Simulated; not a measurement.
# Thickness series of a ZrC/BP/Hf junction, part 4 of 7

Aim: the conductance of ZrC/BP/Hf junctions as the barrier thickens. The lower electrode is ZrC rock salt(111), the upper one Hf hcp(0001); the barrier is BP zinc blende(111) (whole bilayers). In the first transport cell, after relaxation, the nearest pair of electrode and barrier is Zr–P at 3.03 Å, at a slant, at the lower face and Hf–B at 2.56 Å, at a slant, at the upper one. All share a net of side 3.33 Å, which strains the lower electrode by +0.0 %, the upper one by +4.1 % and the barrier by +3.5 %, against typed lattice constants near PBE's. The first steps treat the bulk electrodes alone.

PBE DFT, plane waves, PAW files (the session's first sound run).

So far, transmission at the Fermi level (a spin, zone mean): step 5 (T(E) of the junction) 4.1e-4. Also channels of the lower lead: step 5 0.333.

## Step 6: Conductance on a fine mesh, atomic planes in the barrier 4, gap between the electrodes 7.26 Å

Level of this step: PBE DFT, plane waves, PAW files; ballistic transmission by layer matching between semi-infinite leads.

System of this step: ZrC/BP/Hf. The cell holds 30 atoms: 8 Zr, 7 C, 2 P, 2 B and 11 Hf. Its edges and angles: a = 3.330 Å, b = 3.330 Å, c = 64.626 Å, α = 90.0°, β = 90.0°, γ = 120.0°. Regions: left electrode, 15 atoms (8 Zr and 7 C); barrier, 4 atoms (2 P and 2 B); right electrode, 11 atoms (11 Hf). Vacuum lies along c.

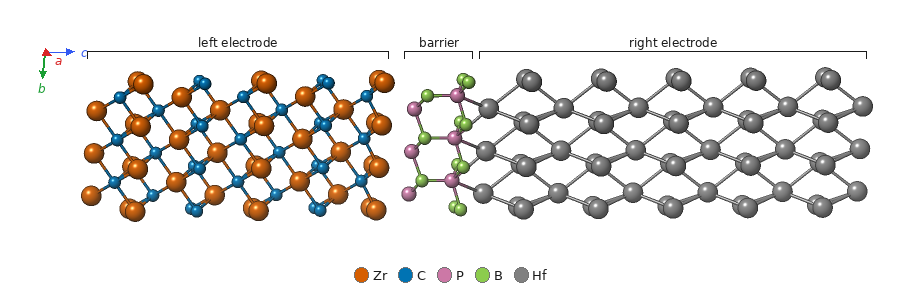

The cell of this step (zirconium orange, carbon blue, phosphorus pink, boron green, hafnium grey). Bonds to atoms that aren't drawn are left out. 1×3×1 cells are drawn. Some periodic images of atoms are drawn too.

The conductance needs T(E) within ten thermal energies of the Fermi level, on steps under 1.5 kT, and a finer mesh (30×30), since the current can rest on few wavevectors.

Input file input.yaml:

```yaml
crystal:
  lattice:
    - [3.33, 0.0, 0.0]
    - [-1.665, 2.8838645946, 0.0]
    - [0.0, 0.0, 64.6264258265]
  atoms:
    - { symbol: Zr, position: [0.33333333, 0.66666667, 0.1083148249] }
    - { symbol: C, position: [0.66666667, 0.33333333, 0.129348291] }
    - { symbol: Zr, position: [0.0, 0.0, 0.150381757] }
    - { symbol: C, position: [0.33333333, 0.66666667, 0.171415223] }
    - { symbol: Zr, position: [0.66666667, 0.33333333, 0.1924486891] }
    - { symbol: C, position: [0.0, 0.0, 0.2134821551] }
    - { symbol: Zr, position: [0.33333333, 0.66666667, 0.2345156212] }
    - { symbol: C, position: [0.66666667, 0.33333333, 0.2555490872] }
    - { symbol: Zr, position: [0.0, 0.0, 0.2765825532] }
    - { symbol: C, position: [0.33333333, 0.66666667, 0.2976160193] }
    - { symbol: Zr, position: [0.66666667, 0.33333333, 0.3186494853] }
    - { symbol: C, position: [0.0, 0.0, 0.3396829513] }
    - { symbol: Zr, position: [0.33333333, 0.66666667, 0.3607164174] }
    - { symbol: C, position: [0.66666667, 0.33333333, 0.3817498834] }
    - { symbol: Zr, position: [0.0, 0.0, 0.3969929184] }
    - { symbol: P, position: [0.33333333, 0.66666667, 0.4332168602] }
    - { symbol: B, position: [0.66666667, 0.33333333, 0.4437606869] }
    - { symbol: P, position: [0.66666667, 0.33333333, 0.4743976478] }
    - { symbol: B, position: [0.0, 0.0, 0.4831929998] }
    - { symbol: Hf, position: [0.33333333, 0.66666667, 0.5092545284] }
    - { symbol: Hf, position: [0.0, 0.0, 0.5477035865] }
    - { symbol: Hf, position: [0.33333333, 0.66666667, 0.585923763] }
    - { symbol: Hf, position: [0.0, 0.0, 0.6241439395] }
    - { symbol: Hf, position: [0.33333333, 0.66666667, 0.662364116] }
    - { symbol: Hf, position: [0.0, 0.0, 0.7005842925] }
    - { symbol: Hf, position: [0.33333333, 0.66666667, 0.738804469] }
    - { symbol: Hf, position: [0.0, 0.0, 0.7770246455] }
    - { symbol: Hf, position: [0.33333333, 0.66666667, 0.815244822] }
    - { symbol: Hf, position: [0.0, 0.0, 0.8534649985] }
    - { symbol: Hf, position: [0.33333333, 0.66666667, 0.8916851751] }
kpoints:
  mp_grid: { grid: [12, 12, 1] }
scf:
  occupations: { method: fermi_dirac, width: 0.1 }
  max_iter: 150
hamiltonian:
  xc: pbe
output:
  transmission:
    kmesh: [30, 30]
    e_range: [-0.26, 0.27]
    de: 0.0375
    leads: [[6, 8], [24, 26]]
```

Command:

```bash
$ dft run input.yaml --threads 4 --pin off --max-ram 10240MiB --backend cpu --events-out ev --progress --plain --runs-dir out
```

Numbers of over 12 decimals in the logs are rounded to 6 here.

Output:

```text
[...]
Crystal: 30 atoms, lattice volume = 620.625 Å³
Basis set: ecut = 420 eV, 12323 PW (Γ)
Bands: 256, of which v1, the nominal top of the filled ones, is band 213 counted from 1 (212 counted from 0)
Symmetry: 6 space group operations
[...]
k-points: 19 of 144 (time reversal used)
[...]
SCF iter   1: F=—  HF=-209996.519932 eV  |F-HF|=—  |Δ(HF+E_count)|=         —  Δρ=6.90e-3  dr2=3.59e1  ethr=1.77e-3  ⟨swp⟩=6.5  Hψ=18725  notcnv=0  defer=43
[...]
SCF iter  10: F=-209996.322238 eV  HF=-209996.322238 eV  |F-HF|=3.40e-8  |Δ(HF+E_count)|=   4.14e-8  Δρ=1.12e-6  dr2=4.40e-8  ethr=2.35e-11  ⟨swp⟩=12.8  Hψ=17297  notcnv=0
SCF 1 converged in 10 iterations: F = -209996.322238 eV  dr2 = 4.40e-8
[...]
transmission: 443 of 4368 steps passed
transmission: 875 of 4368 steps passed
[...]
transmission: 4368 of 4368 steps passed
SCF converged after 10 iterations
Free energy (F): -209996.322238 eV
[...]
Internal energy: -209995.710772 eV  (E = F + TS)
E sigma→0 (E₀):  -209996.016505 eV
Entropy (-TS):   -0.611466 eV (-20.382 meV/atom)
Fermi energy:    12.829130 eV
[...]
--- Band table (eV; the first three rows and the last of 19) ---
  k-point 0: bands = [... 209 lower, 13.5114, 13.5114, 13.5206, 13.5206, 13.5495, 13.5495, 13.6383, 13.6383, ... 39 higher]
  k-point 1: bands = [... 209 lower, 13.3413, 13.3885, 13.4108, 13.4971, 13.5328, 13.5543, 13.5951, 13.6182, ... 39 higher]
  k-point 2: bands = [... 209 lower, 12.7992, 12.8057, 12.8168, 13.1016, 13.1271, 13.1550, 13.5025, 13.5711, ... 39 higher]
  k-point 18: bands = [... 209 lower, 11.7147, 11.8920, 12.5950, 12.6364, 12.6849, 12.8077, 12.8248, 12.8325, ... 39 higher]
--- Transmission ---
  basis      : 85 plane waves across, 48 finite elements along
  points     : 91, standing for a mesh of 30 x 30
  filling    : by the input's occupations and mesh, since the crystals that have channels conduct as metals do. If one of these is a semiconductor, that mesh has misplaced its level
[...]
filled         : 72.1 meV under the level at which it is neutral
    channels       : 2.733333e-1 a spin
    conductance    : 2.3343e14 S/m² at 300 K; may be off by some 0.0 % by where its bands' edges are placed, 10.5 % from the k-mesh, 5.1 % from the distance to neutral
    slowest decay  : 0.0184 /Å at (0.2000, 0.0333)
[...]
filled         : 25.3 meV under the level at which it is neutral
    channels       : 6.177778e-1 a spin
[...]
slowest decay  : 0.0352 /Å at (0.4333, 0.1333)
  junction   : crystal 0 to crystal 1, 17.72 to 43.34 Å
    transmission   : 4.883703e-4 a spin
    conductance    : 4.1785e11 S/m² at 300 K (4.7541e11 on every other point, 4.1631e11 on every other energy)
    error estimate : 0.4 % from the energy spacing and 17.0 % from band edges of the leads and from resonances (wavevectors taken as independent; lower de), 53.7 % from the k-mesh, 90.4 % from the steps of its leads' Hamiltonians or their offsets (lay more layers), 19.3 % from the distance to neutral
    resistance     : 2.3901e0 Ω µm² beyond half of each lead's own
```

Wall time 5 min (4 threads of Arm Neoverse V1, shared host); peak memory 4.5 GiB.

This step gave:

```yaml
free_energy: -209996.3222 eV
fermi_energy: 12.83 eV
transmission_at_the_fermi_level_a_spin_zone_mean: 4.88e-4
channels_of_the_lower_lead: 0.2733
channels_of_the_upper_lead: 0.6178
potential_step_in_the_lower_lead: 6.7 meV
ballistic_conductance_of_the_lower_lead: 2.33e14 S/m²
potential_step_in_the_upper_lead: 26.7 meV
ballistic_conductance_of_the_upper_lead: 5.08e14 S/m²
junction_conductance: 4.18e11 S/m²
error_estimates_by_source_in_the_log_s_order: 0.4, 17, 53.7, 90.4, 19.3 %
resistance_area_product_beyond_the_leads: 2.390 Ω um²
```

One spin. Transmission, zone mean against energy, zero at the Fermi level:

```csv
energy (eV),"transmission, zone mean"
-0.260,5.3e-4
-0.223,5.2e-4
-0.185,4.2e-4
-0.147,4.7e-4
-0.110,5.4e-4
-0.072,5.4e-4
-0.035,4.5e-4
0.003,4.9e-4
0.040,6.3e-4
0.077,6.4e-4
0.115,6.1e-4
0.152,8.6e-4
0.190,8.3e-4
0.228,8.3e-4
0.265,7.8e-4
```

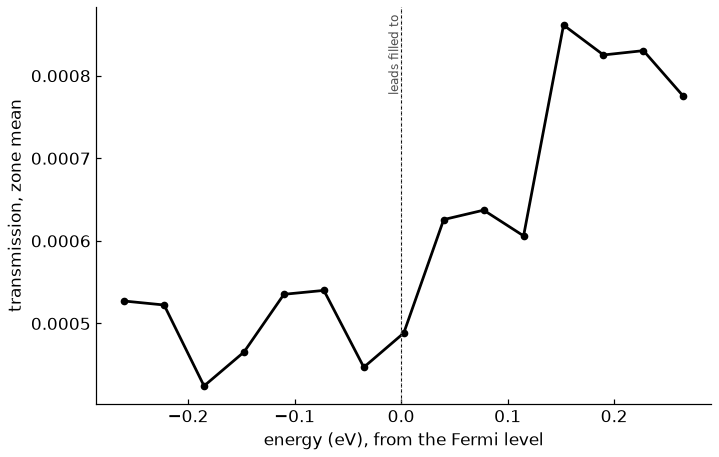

Transmission, zone mean, plotted against energy.

One spin. Table of open channels, zone mean by energy, zero at the Fermi level:

```csv
energy (eV),lower lead,upper lead
-0.260,0.4,0.551
-0.223,0.353,0.564
-0.185,0.347,0.591
-0.147,0.32,0.618
-0.110,0.327,0.611
-0.072,0.32,0.604
-0.035,0.293,0.618
0.003,0.273,0.618
0.040,0.293,0.658
0.077,0.3,0.698
0.115,0.34,0.724
0.152,0.353,0.738
0.190,0.367,0.791
0.228,0.393,0.813
0.265,0.387,0.867
```

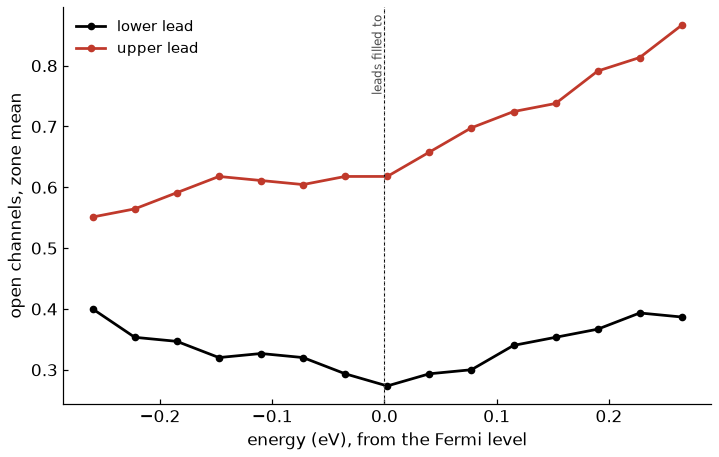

Open channels, zone mean, plotted against energy.

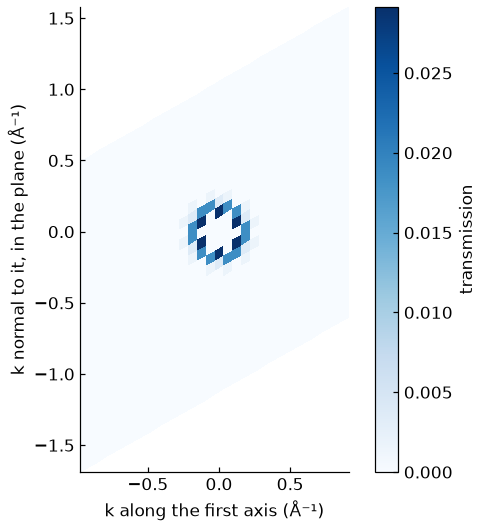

Transmission over k1 and k2. At 0.0025 eV from the Fermi level.

G = 4.2e11 S/m² (1/G = 2.39 Ω µm²). The largest error estimate is 90 %, from the leads' potential steps. In the worse lead the potential repeats within 27 meV, which the program flags as too much for a lead, so G carries that doubt. By hand, Landauer's formula with T at one energy: G = (e²/h) ΣT / A = 3.874e-5 S × 9.8e-4 / 9.603 Å² = 3.9e11 S/m², with T summed over both spins. The printed value averages T over the Fermi window and is 1.1 times this.

## Step 7: Conductance, 32 atoms

System of this step: ZrC/BP/Hf. The cell holds 32 atoms: 8 Zr, 7 C, 3 P, 3 B and 11 Hf. Its edges and angles: a = 3.330 Å, b = 3.330 Å, c = 67.229 Å, α = 90.0°, β = 90.0°, γ = 120.0°. Regions: left electrode, 15 atoms (8 Zr and 7 C); barrier, 6 atoms (3 P and 3 B); right electrode, 11 atoms (11 Hf). Vacuum lies along c.

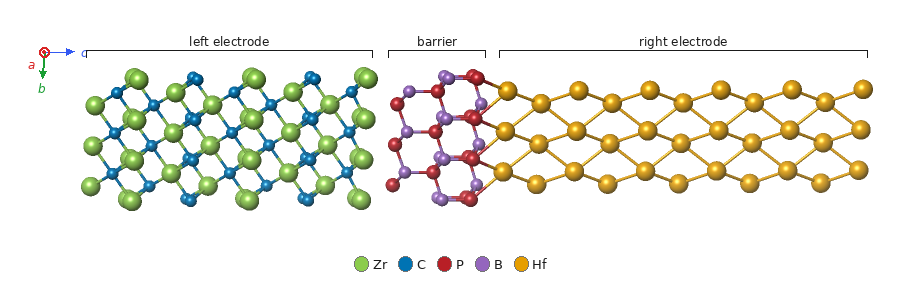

The cell of this step (zirconium green, carbon blue, phosphorus red, boron purple, hafnium orange). Bonds to atoms that aren't drawn are left out. 1×3×1 cells are drawn. Some periodic images of atoms are drawn too.

Barrier layers are added or taken out in the middle, and the relaxed faces stay.

Input file input.yaml:

```yaml
crystal:
  lattice:
    - [3.33, 0.0, 0.0]
    - [-1.665, 2.8838645946, 0.0]
    - [0.0, 0.0, 67.2292659335]
  atoms:
    - { symbol: Zr, position: [0.33333333, 0.66666667, 0.1041213213] }
    - { symbol: C, position: [0.66666667, 0.33333333, 0.1243404582] }
    - { symbol: Zr, position: [0.0, 0.0, 0.1445595951] }
    - { symbol: C, position: [0.33333333, 0.66666667, 0.1647787321] }
    - { symbol: Zr, position: [0.66666667, 0.33333333, 0.184997869] }
    - { symbol: C, position: [0.0, 0.0, 0.2052170059] }
    - { symbol: Zr, position: [0.33333333, 0.66666667, 0.2254361428] }
    - { symbol: C, position: [0.66666667, 0.33333333, 0.2456552797] }
    - { symbol: Zr, position: [0.0, 0.0, 0.2658744166] }
    - { symbol: C, position: [0.33333333, 0.66666667, 0.2860935536] }
    - { symbol: Zr, position: [0.66666667, 0.33333333, 0.3063126905] }
    - { symbol: C, position: [0.0, 0.0, 0.3265318274] }
    - { symbol: Zr, position: [0.33333333, 0.66666667, 0.3467509643] }
    - { symbol: C, position: [0.66666667, 0.33333333, 0.3669701012] }
    - { symbol: Zr, position: [0.0, 0.0, 0.3816229887] }
    - { symbol: P, position: [0.33333333, 0.66666667, 0.4164444888] }
    - { symbol: B, position: [0.66666667, 0.33333333, 0.426580102] }
    - { symbol: P, position: [0.66666667, 0.33333333, 0.456030926] }
    - { symbol: B, position: [0.0, 0.0, 0.4651415986] }
    - { symbol: P, position: [0.0, 0.0, 0.4947468047] }
    - { symbol: B, position: [0.33333333, 0.66666667, 0.503201637] }
    - { symbol: Hf, position: [0.66666667, 0.33333333, 0.5282541706] }
    - { symbol: Hf, position: [0.33333333, 0.66666667, 0.5652146396] }
    - { symbol: Hf, position: [0.66666667, 0.33333333, 0.6019550884] }
    - { symbol: Hf, position: [0.33333333, 0.66666667, 0.6386955371] }
    - { symbol: Hf, position: [0.66666667, 0.33333333, 0.6754359859] }
    - { symbol: Hf, position: [0.33333333, 0.66666667, 0.7121764347] }
    - { symbol: Hf, position: [0.66666667, 0.33333333, 0.7489168835] }
    - { symbol: Hf, position: [0.33333333, 0.66666667, 0.7856573323] }
    - { symbol: Hf, position: [0.66666667, 0.33333333, 0.8223977811] }
    - { symbol: Hf, position: [0.33333333, 0.66666667, 0.8591382299] }
    - { symbol: Hf, position: [0.66666667, 0.33333333, 0.8958786787] }
kpoints:
  mp_grid: { grid: [12, 12, 1] }
scf:
  occupations: { method: fermi_dirac, width: 0.1 }
  max_iter: 150
hamiltonian:
  xc: pbe
output:
  transmission:
    kmesh: [30, 30]
    e_range: [-0.26, 0.27]
    de: 0.0375
    leads: [[6, 8], [26, 28]]
```

Output:

```text
[...]
Crystal: 32 atoms, lattice volume = 645.621 Å³
Basis set: ecut = 420 eV, 12765 PW (Γ)
Bands: 261, of which v1, the nominal top of the filled ones, is band 217 counted from 1 (216 counted from 0)
Symmetry: 6 space group operations
[...]
k-points: 19 of 144 (time reversal used)
[...]
SCF iter   1: F=—  HF=-210908.828612 eV  |F-HF|=—  |Δ(HF+E_count)|=         —  Δρ=6.79e-3  dr2=4.38e1  ethr=1.77e-3  ⟨swp⟩=6.7  Hψ=19705  notcnv=0  defer=67
[...]
SCF iter  10: F=-210908.604097 eV  HF=-210908.604097 eV  |F-HF|=2.07e-8  |Δ(HF+E_count)|=   3.80e-8  Δρ=1.37e-6  dr2=4.29e-8  ethr=2.30e-11  ⟨swp⟩=3.2  Hψ=10426  notcnv=0
SCF 1 converged in 10 iterations: F = -210908.604097 eV  dr2 = 4.29e-8
[...]
transmission: 470 of 4641 steps passed
transmission: 929 of 4641 steps passed
[...]
transmission: 4641 of 4641 steps passed
SCF converged after 10 iterations
Free energy (F): -210908.604097 eV
[...]
Internal energy: -210907.990503 eV  (E = F + TS)
E sigma→0 (E₀):  -210908.297300 eV
Entropy (-TS):   -0.613595 eV (-19.175 meV/atom)
Fermi energy:    12.692531 eV
[...]
--- Band table (eV; the first three rows and the last of 19) ---
  k-point 0: bands = [... 213 lower, 13.3754, 13.3754, 13.3842, 13.3842, 13.4136, 13.4136, 13.5022, 13.5022, ... 40 higher]
  k-point 1: bands = [... 213 lower, 13.2033, 13.2520, 13.2743, 13.3605, 13.4185, 13.4189, 13.4462, 13.4829, ... 40 higher]
  k-point 2: bands = [... 213 lower, 12.6660, 12.6688, 12.6801, 12.9650, 12.9959, 13.0156, 13.4021, 13.4363, ... 40 higher]
  k-point 18: bands = [... 213 lower, 11.5781, 11.7516, 12.4599, 12.5002, 12.5516, 12.6710, 12.6888, 12.7004, ... 40 higher]
--- Transmission ---
  basis      : 85 plane waves across, 51 finite elements along
  points     : 91, standing for a mesh of 30 x 30
[...]
filled         : 74.4 meV under the level at which it is neutral
    channels       : 2.733333e-1 a spin
[...]
slowest decay  : 0.0202 /Å at (0.2000, 0.0333)
[...]
filled         : 25.3 meV under the level at which it is neutral
    channels       : 6.177778e-1 a spin
[...]
slowest decay  : 0.0352 /Å at (0.4333, 0.1333)
  junction   : crystal 0 to crystal 1, 17.72 to 44.87 Å
    transmission   : 1.822976e-4 a spin
[...]
resistance     : 6.4868e0 Ω µm² beyond half of each lead's own
```

The job ended after 5.4 min (4 threads; peak memory 4.7 GiB).

This step gave:

| Item | Value |
| --- | --- |
| free energy | -210908.6041 eV |
| Fermi energy | 12.69 eV |
| transmission at the Fermi level (a spin, zone mean) | 1.82e-4 |
| potential step in the lower lead | 8 meV |
| ballistic conductance of the lower lead | 2.34e14 S/m² |
| potential step in the upper lead | 3.2 meV |
| junction conductance | 1.54e11 S/m² |
| error estimates by source, in the log's order | 0.7, 3.7, 57.6, 15.6, 20.6 % |
| resistance-area product beyond the leads | 6.487 Ω um² |

One spin. Table of transmission, zone mean by energy, zero at the Fermi level:

```csv
energy (eV),"transmission, zone mean"
-0.260,1.6e-4
-0.223,1.6e-4
-0.185,1.4e-4
-0.147,1.8e-4
-0.110,1.9e-4
-0.072,1.8e-4
-0.035,1.6e-4
0.003,1.8e-4
0.040,2.3e-4
0.077,2.3e-4
0.115,2.2e-4
0.152,3.3e-4
0.190,3.3e-4
0.228,3.3e-4
0.265,3.1e-4
```

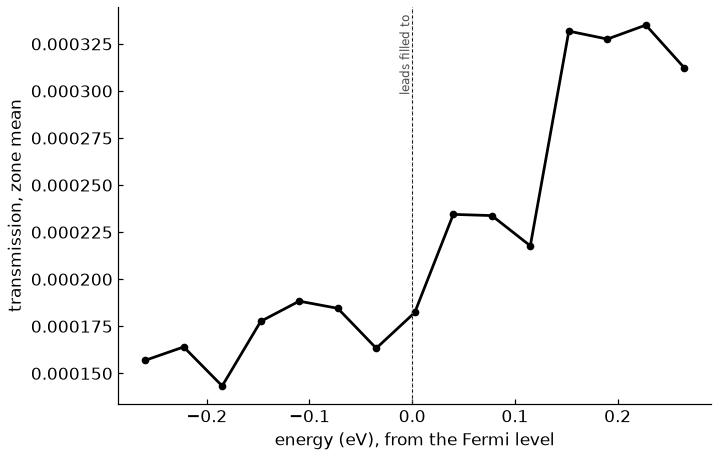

Transmission, zone mean against energy.

One spin. The open channels, zone mean by energy, zero at the Fermi level:

```csv
energy (eV),lower lead,upper lead
-0.260,0.4,0.551
-0.223,0.353,0.564
-0.185,0.347,0.591
-0.147,0.32,0.618
-0.110,0.327,0.611
-0.072,0.32,0.604
-0.035,0.293,0.618
0.003,0.273,0.618
0.040,0.28,0.658
0.077,0.3,0.698
0.115,0.34,0.724
0.152,0.353,0.738
0.190,0.367,0.791
0.228,0.407,0.813
0.265,0.387,0.867
```

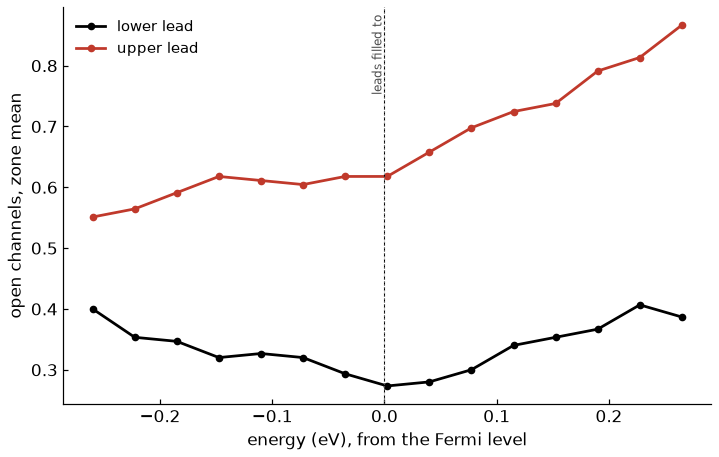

Open channels, zone mean against energy.

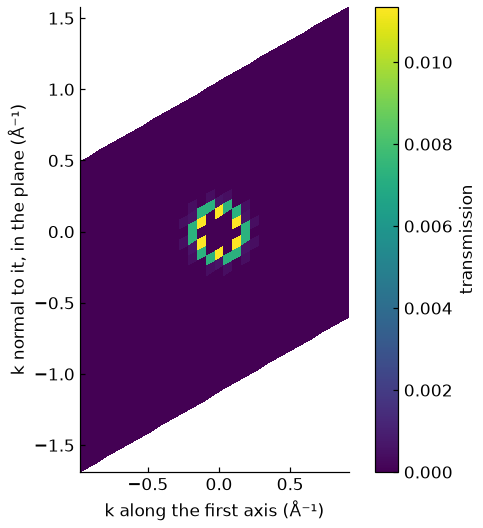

Transmission over k1 and k2. At 0.0025 eV from the Fermi level.

G = 1.5e11 S/m² (1/G = 6.49 Ω µm²), 0.37 times the step before of this kind. The largest error estimate is 58 %, from the mesh across the current. In the worse lead the potential repeats within 8 meV, which the program lets pass, though it still puts 16 % of error on the junction's conductance through them.

(Part 4 of 7 ends here.)

[Logs are printed without paths, hosts, clocks, repeated set-up lines and the standing remarks that a program may print on its own settings, such as how far it seeks lower states.]

[Hosts, paths, dates, database ids (printed as entryN), source tags and the programs' standing remarks are cut or masked in the printed files.]
